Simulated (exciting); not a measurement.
**Energy of PtSe along an even scaling of the cell**

System: PtSe (2 atoms in the cell).
Method: Kohn-Sham DFT of a periodic cell, PBEsol, all-electron LAPW+lo, shipped species files, no spin polarisation (exciting sodium).

The 7 runs differ only in the geometry, by an even scaling of the cell at fixed fractional positions. The structure was built on a prototype by a generator; it need not be a known phase.

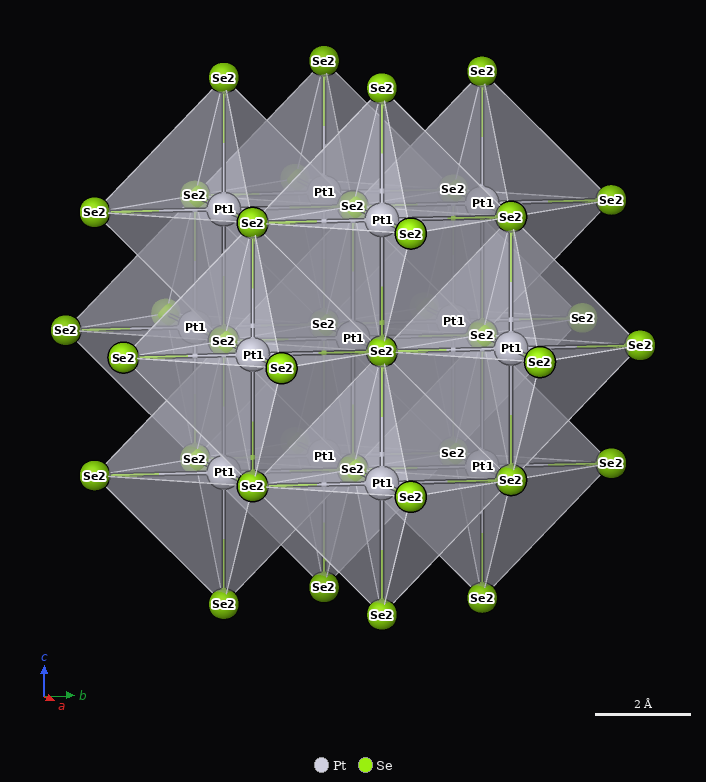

Figure 1. The structure of run 4 (polyhedral view of the cell 4 times as large as that of the calculation, set on its symmetry axes, seen slightly off an axis; polyhedra are completed across the faces of the cell; atoms are numbered from 1 in the order of the input).

## Input of run 4
```
<input>
  <title>PtSe</title>
  <structure speciespath="./" tshift="false">
    <crystal scale="1">
      <basevect>0.000000000000 5.288230619805 5.288230619805</basevect>
      <basevect>5.288230619805 0.000000000000 5.288230619805</basevect>
      <basevect>5.288230619805 5.288230619805 0.000000000000</basevect>
    </crystal>
    <species speciesfile="Pt.xml" rmt="2.3">
      <atom coord="0.500000000000 0.500000000000 0.500000000000"/>
    </species>
    <species speciesfile="Se.xml" rmt="2">
      <atom coord="0.000000000000 0.000000000000 0.000000000000"/>
    </species>
  </structure>
  <groundstate do="fromscratch" ngridk="8 8 8" rgkmax="9" gmaxvr="14" lmaxapw="10" lmaxmat="10" lmaxvr="8" xctype="GGA_PBE_SOL" stype="Fermi Dirac" swidth="0.00183747" nempty="14" ValenceRelativity="iora*" epsengy="1e-05" epspot="1e-05" maxscl="60" tforce="true" outputlevel="normal"/>
</input>
```

Command:
```bash
OMP_NUM_THREADS=1 exciting_smp
```

Run 6 has the same physical settings and fractional positions; its lattice vectors (Å) are:
```
   0.000000    2.835237    2.835237
   2.835237    0.000000    2.835237
   2.835237    2.835237    0.000000
```

## Results, with one run withheld

| run | volume per atom (Å³) | free energy per atom, from the lowest run given (meV) |
| --- | --- | --- |
| 1 | 20.600 | 0.00 |
| 2 | 21.038 | 41.07 |
| 3 | 21.476 | 98.23 |
| 4 | 21.915 | 149.36 |
| 5 | 22.353 | 201.57 |
| 6 | 22.791 | ? |
| 7 | 23.230 | 315.85 |

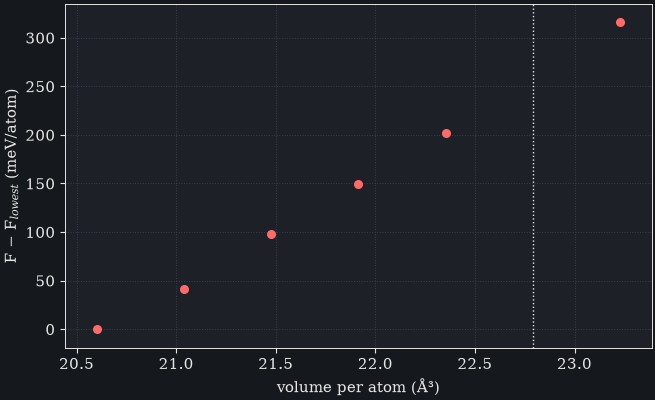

Figure 2. Free energy per atom of the runs given; the dotted line marks run 6.

What should run 6 give?

A cubic polynomial in V^(−2/3) (the Birch–Murnaghan form), fitted to the 6 runs given, misses them by at most 3.72 meV per atom. With x = V^(−2/3) − 0.12838 Å⁻², it reads F = 126.84 − 31035 x + 6.775e+05 x² + 2.637e+07 x³ (meV per atom). At run 6 it gives 259.39 meV per atom, and the run itself gives 254.66. The fit has no minimum inside this range.

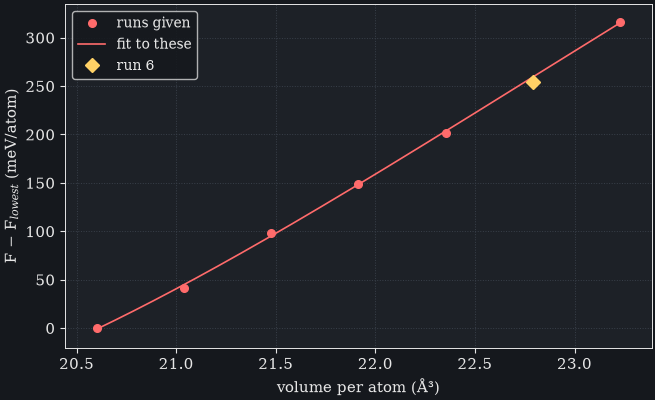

Figure 3. The fit and the withheld run.

## Some lines of the output (run 6)
```
[...]
 Fermi energy                               :         0.23157304
 DOS at Fermi energy (states/Ha/cell)       :        38.34915587
 Absolute change in total energy   (target) :  0.183500E-04  ( 0.100000E-04)
 Total energy                               :    -20870.13457440
 DOS at Fermi energy (states/Ha/cell)       :        38.34919767
 Absolute change in total energy   (target) :  0.103280E-04  ( 0.100000E-04)
 Total energy                               :    -20870.13457186
 DOS at Fermi energy (states/Ha/cell)       :        38.34918822
 Absolute change in total energy   (target) :  0.253628E-05  ( 0.100000E-04)
 Total energy                               :    -20870.13457327
 DOS at Fermi energy (states/Ha/cell)       :        38.34918614
 Absolute change in total energy   (target) :  0.140937E-05  ( 0.100000E-04)
 Total energy                               :    -20870.13457328
 DOS at Fermi energy (states/Ha/cell)       :        38.34918673
```

Notes: Spin–orbit coupling is left out, which matters for Pt.

Wall time of the runs with 2 atoms in the input: PBEsol equation of state (6 runs), 1.9 to 2.6 min each; PBEsol single point, 2.7 min. They ran on one thread of AMD EPYC 7R43 (Zen 3). The times give a sense of scale, and aren't a controlled comparison. The hosts were shared with other jobs, which can slow a run.
